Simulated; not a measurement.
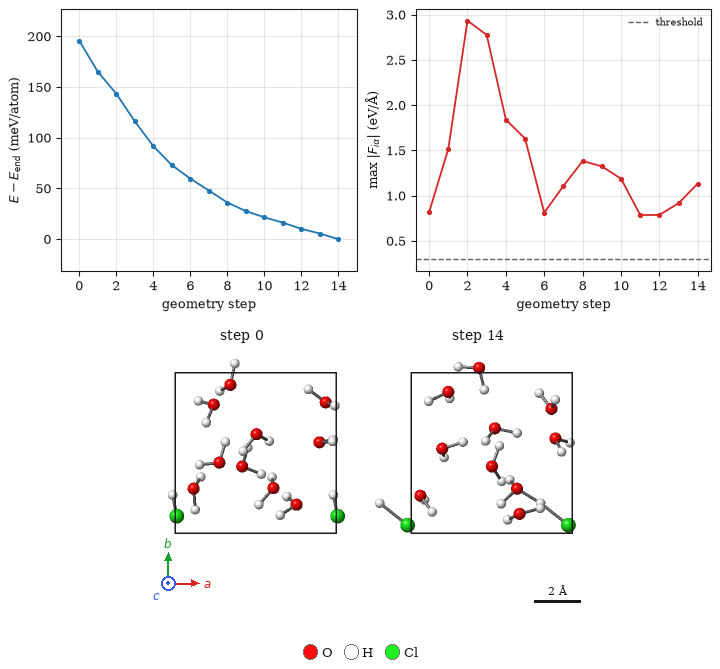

First and last geometry of a relaxation of an amorphous cell of composition H$_{21}$ClO$_{10}$, with the history of the run. The picture is a ball-and-stick view of the cell of the calculation, seen along the c axis.

The cell holds 10 H2O + 1 HCl. The run prepares the start of a later molecular dynamics calculation, from a guessed geometry.

All numbers below come from an electronic-structure code, DFT PBE-D3(BJ), scalar-relativistic, plane waves, PAW.

Input file:
```yaml
accuracy: low
crystal:
  lattice:
    - [7.054004, 0.0, 0.0]
    - [0.0, 7.054004, 0.0]
    - [0.0, 0.0, 7.054004]
  atoms:
    - { symbol: O, position: [0.7540475, 0.1788895, 1.0018015] }
    - { symbol: H, position: [0.6524492, 0.1133765, 1.0669098] }
    - { symbol: H, position: [0.6942032, 0.2290895, 0.8888773] }
    - { symbol: O, position: [0.2390942, 0.8007479, 0.0248024] }
    - { symbol: H, position: [0.1935567, 0.6888785, 0.090108] }
    - { symbol: H, position: [0.1442837, 0.8237029, -0.0718271] }
    - { symbol: O, position: [0.2737271, 0.4398417, 0.471931] }
    - { symbol: H, position: [0.3119833, 0.5684836, 0.4429314] }
    - { symbol: H, position: [0.1512267, 0.4271315, 0.411224] }
    - { symbol: O, position: [0.114312, 0.2782505, 0.998841] }
    - { symbol: H, position: [0.1582452, 0.3513261, 0.8912162] }
    - { symbol: H, position: [0.1240503, 0.1479304, 0.9567093] }
    - { symbol: O, position: [0.9356071, 0.8151026, 0.246639] }
    - { symbol: H, position: [0.9927667, 0.7941568, 0.3697133] }
    - { symbol: H, position: [0.8280373, 0.8961545, 0.2733332] }
    - { symbol: O, position: [0.8963529, 0.5666736, 0.8692984] }
    - { symbol: H, position: [0.9815702, 0.5841134, 0.7630576] }
    - { symbol: H, position: [0.9786449, 0.5718739, 0.9790901] }
    - { symbol: O, position: [0.5051714, 0.6171482, 0.7635817] }
    - { symbol: H, position: [0.5846852, 0.573717, 0.6604094] }
    - { symbol: H, position: [0.4216088, 0.5109858, 0.7880782] }
    - { symbol: O, position: [0.415981, 0.4166455, 0.1239483] }
    - { symbol: H, position: [0.4506926, 0.5338737, 0.1864454] }
    - { symbol: H, position: [0.5347771, 0.3691266, 0.0741216] }
    - { symbol: O, position: [0.3426995, 0.9236663, 0.662093] }
    - { symbol: H, position: [0.3706312, 1.0564998, 0.641397] }
    - { symbol: H, position: [0.276582, 0.8854541, 0.5479809] }
    - { symbol: O, position: [0.6101184, 0.2820807, 0.5044951] }
    - { symbol: H, position: [0.6014871, 0.3496493, 0.3852759] }
    - { symbol: H, position: [0.5199813, 0.1793758, 0.4910691] }
    - { symbol: Cl, position: [1.0095656, 0.1073142, 0.5530335] }
    - { symbol: H, position: [0.9830459, 0.2388933, 0.4309301] }
basis:
  ecutwfc: 420.0
kpoints:
  mp_grid: { grid: [1, 1, 1] }
hamiltonian:
  xc: pbe
  dispersion: d3bj
scf:
  occupations: { method: fermi_dirac, width: 0.02 }
  lower_state_search: "off"
relax:
  f_tol: 0.3
  max_steps: 15
  adjacent_minimum: "off"
output:
  write_density: true
  write_potential: true
  elf: true
  volumetric_format: npy
```

Run as
```bash
dft run input.yaml --threads 1 --pin off --max-ram 3072MiB --backend cpu --events-out ev --progress --plain --runs-dir out
```

What do the curves and the structures tell?

Answer. The relaxation stopped without meeting its thresholds, so the last structure isn't shown to be converged. It used up its limit of 15 steps. H27 moves most: 1.52 Å along [3 0 2]. Largest moves by element: H 1.52 Å, O 0.93 Å, Cl 0.46 Å. The cell stays as it was. Some distances before and after: O28–H32 2.699 → 1.212 Å, Cl31–H32 1.280 → 1.580 Å, O10–H11 0.969 → 1.006 Å, O19–H20 0.969 → 1.003 Å. New near contacts form: O28–H32 (2.70 → 1.21 Å). Among the angles between lasting bonds that change: H23–O22–H24 104.0° → 108.6°, H29–O28–H30 104.0° → 108.1°, H2–O1–H3 104.0° → 106.9°. The energy falls by 196 meV per atom in 14 geometry steps. The largest force component goes from 0.82 to 1.1 eV/Å.

```json
{"step": "0", "E − E(0), meV/atom": "0.00", "largest force component, eV/Å": "0.8181"}
{"step": "1", "E − E(0), meV/atom": "-30.61", "largest force component, eV/Å": "1.5162"}
{"step": "2", "E − E(0), meV/atom": "-52.33", "largest force component, eV/Å": "2.9348"}
{"step": "3", "E − E(0), meV/atom": "-79.59", "largest force component, eV/Å": "2.7778"}
{"step": "4", "E − E(0), meV/atom": "-104.10", "largest force component, eV/Å": "1.8412"}
{"step": "5", "E − E(0), meV/atom": "-122.82", "largest force component, eV/Å": "1.6309"}
{"step": "6", "E − E(0), meV/atom": "-136.16", "largest force component, eV/Å": "0.8130"}
{"step": "7", "E − E(0), meV/atom": "-147.91", "largest force component, eV/Å": "1.1078"}
{"step": "8", "E − E(0), meV/atom": "-159.77", "largest force component, eV/Å": "1.3836"}
{"step": "9", "E − E(0), meV/atom": "-168.21", "largest force component, eV/Å": "1.3244"}
{"step": "10", "E − E(0), meV/atom": "-174.35", "largest force component, eV/Å": "1.1879"}
{"step": "11", "E − E(0), meV/atom": "-179.60", "largest force component, eV/Å": "0.7870"}
{"step": "12", "E − E(0), meV/atom": "-185.76", "largest force component, eV/Å": "0.7876"}
{"step": "13", "E − E(0), meV/atom": "-190.35", "largest force component, eV/Å": "0.9173"}
{"step": "14", "E − E(0), meV/atom": "-195.91", "largest force component, eV/Å": "1.1347"}
```

Limits of the set-up: the program's low-accuracy preset was used; the periodic images lie only 7.1 Å apart, so the values are limited by the cell's size.

Run time: the PBE-D3(BJ) relaxation behind this (32 atoms in its input) lasted 82 s of wall time on one thread of Intel Xeon at 2.5 GHz (Skylake/Cascade Lake), with a peak memory of 0.41 GiB. The host was shared, and the program was a development build.
